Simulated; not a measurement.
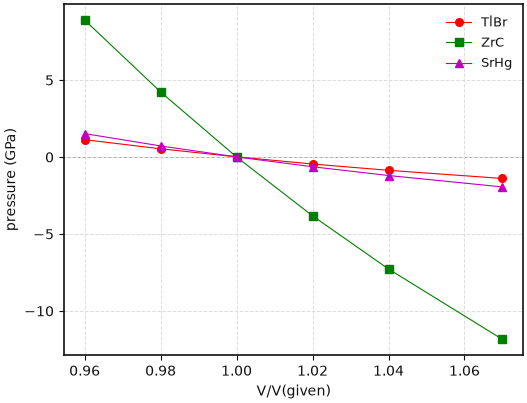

The picture above shows the pressure against V/V(given), with one curve for each compound, for SrHg, TlBr and ZrC (all in space group Pm-3m (No. 221)).

Calculation: plane-wave density functional theory, PAW datasets, Gaussian smearing 0.05 eV: equation of state, the given cell scaled in volume with shape and atoms relaxed at each volume (as far as symmetry leaves them free); third-order Birch-Murnaghan fit. Level: r2SCAN, no spin polarisation.

| setting | value |
| --- | --- |
| PAW set | soft_2 |
| wave cutoff | 500 eV |
| symmetry use | detected |

Settings that differ: TlBr: k mesh 6×6×6; ZrC: k mesh 12×12×12; SrHg: k mesh 8×8×8; V(given) differs: TlBr 31.91 Å³/atom, ZrC 12.40 Å³/atom, SrHg 31.07 Å³/atom.

Order the curves by fitted bulk modulus, smallest first.

TlBr 25, SrHg 34, ZrC 201 GPa.

For TlBr: read off the course of the pressure.

It falls from 1.127 GPa at V/V(given) 0.96 to −1.393 GPa at 1.07, and changes sign near 1.00.

Caveats: a displaced or strained cell of this compound lies below its relaxed cell (ZrC).

The computed values:

TlBr:
| V/V(given) | pressure (GPa) |
| --- | --- |
| 0.96 | 1.127 |
| 0.98 | 0.535 |
| 1.00 | 0.011 |
| 1.02 | −0.454 |
| 1.04 | −0.864 |
| 1.07 | −1.393 |

ZrC:
| V/V(given) | pressure (GPa) |
| --- | --- |
| 0.96 | 8.9 |
| 0.98 | 4.2 |
| 1.00 | 0.0 |
| 1.02 | −3.8 |
| 1.04 | −7.3 |
| 1.07 | −11.8 |

SrHg:
| V/V(given) | pressure (GPa) |
| --- | --- |
| 0.96 | 1.522 |
| 0.98 | 0.721 |
| 1.00 | 0.006 |
| 1.02 | −0.632 |
| 1.04 | −1.201 |
| 1.07 | −1.942 |

Time and hardware: 18 of the runs behind this (r2SCAN single point; inputs of 2 atoms) needed 0.83 to 15 s of wall time each (median 2.9 s), on 2 to 4 threads of Intel Xeon Platinum 8488C (Sapphire Rapids), where recorded. Some hosts were shared, so the times are rough. The program was a development build.
